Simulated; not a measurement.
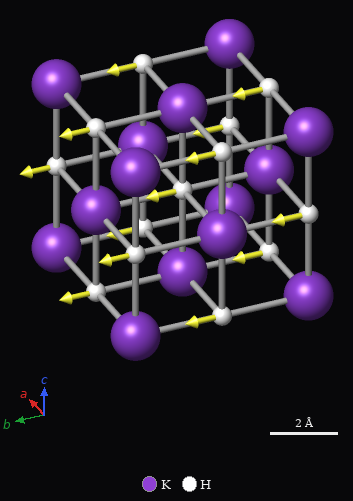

The lowest optical mode of solid KH (a generated structure), space group Fm-3m (No. 225), at the zone centre. The yellow arrows give the relative displacements of the atoms. A ball-and-stick model of the conventional cell (4 times the calculation's cell), seen from a free direction. Lengths and directions refer to the drawn axes.

All numbers below come from an electronic-structure code, DFT PBE, scalar-relativistic, plane waves, PAW. (plane-wave cutoff 420 eV; k-point mesh 8 × 8 × 8; occupations fixed; no spin polarisation)

Frequencies are those without the non-analytic (LO–TO) term.

### Is the structure stable against all modes at this point?

Yes: this softest mode has a real frequency, and so have all others here. That speaks for this wave vector alone: the rest of the zone isn't judged here. This is the T₁u mode (triply degenerate; one member of the set is drawn) at 434 cm⁻¹, the only optical level, infrared-active by symmetry. The K atoms hardly move; the H sublattice moves as a whole against them, along b; it stretches short H–K bonds (2.85 Å); the kinetic energy is shared as H 97 %, K 3 %.

The PBE phonon run behind this took 6.5 min (wall time) on one thread of Arm Neoverse V2, with a peak memory of 0.77 GiB. Launch command: `dft run input.yaml --threads 1 --pin off --max-ram 3072MiB --backend cpu --events-out ev --progress --plain --runs-dir out`. The host was shared, so the time is rough. The program was a development build.
